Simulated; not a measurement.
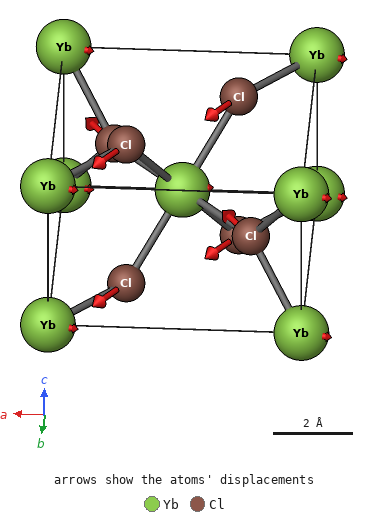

Phonons of crystalline YbCl2 (a generated structure), space group Pnnm (No. 58), at the zone centre. The optical levels lie at 24, 43, 66, 71, 96, 98, 104, 145, 155, 155, 165, 183, 186, 204, 238 cm⁻¹. One mode is drawn. The red arrows are the displacements of the atoms (eigenvector over the root of the mass), of arbitrary overall length and sign. The picture is a ball-and-stick view of the cell of the calculation, seen from a free direction.

Level of theory: DFT PBE, scalar-relativistic, plane waves, PAW. Set-up: plane-wave cutoff 420 eV; k-point mesh 4 × 4 × 8; occupations fixed; no spin polarisation.

Frequencies are those without the non-analytic (LO–TO) term.

**Which of these frequencies is the drawn mode's?**

The level at 186 cm⁻¹. This is the B₃u mode, optical level 13 of 15, counted from below, infrared-active by symmetry. Of the bonds it mainly stretches Cl–Yb, some lengthening while others shorten; the kinetic energy is shared as Cl 88 %, Yb 12 %. Its infrared intensity is 4.3 (D/Å)²/amu.

Limits of the set-up: 4f states are treated without a Hubbard U.

The PBE phonon run behind this took 5.9 min of wall time on 4 threads of Arm Neoverse V1, with a peak memory of 2.6 GiB. Launch command: `dft run input.yaml --threads 4 --pin off --max-ram 8192MiB --backend cpu --events-out ev --progress --plain --runs-dir out`. The host was shared, so the time is rough. The program was a development build.
